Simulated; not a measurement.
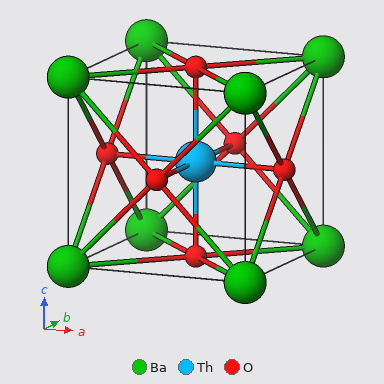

Ball-and-stick representation of a periodic structure, projected slightly off an axis. The conventional unit cell is drawn as a box.

Size of the cell: a = 4.54 Å, b = 4.54 Å, c = 4.54 Å, α = 90.00°, β = 90.00°, γ = 90.00°.

Treated as bonds: Ba–O up to 3.65 Å, O–Th up to 2.86 Å (cut-off distances).

Question: Count the atoms and give the formula.

Answer: BaThO₃. The cell holds 1 Ba, 1 Th, 3 O, counting shared atoms by their share.

Question: Structure type?

Answer: Cubic perovskite.

Question: Describe the connectivity.

Answer: The bonds build a three-dimensional framework.

The model was built from a structure type known for this compound. Earlier steps of the study may have refined or changed the cell and positions. It went into a calculation with the program.

Timing: a run of the PBEsol single point behind this (5 atoms in its input) took 20 s on 4 threads of Arm Neoverse V1, with a peak memory of 0.95 GiB. The host was shared with other jobs. The program was a development build.
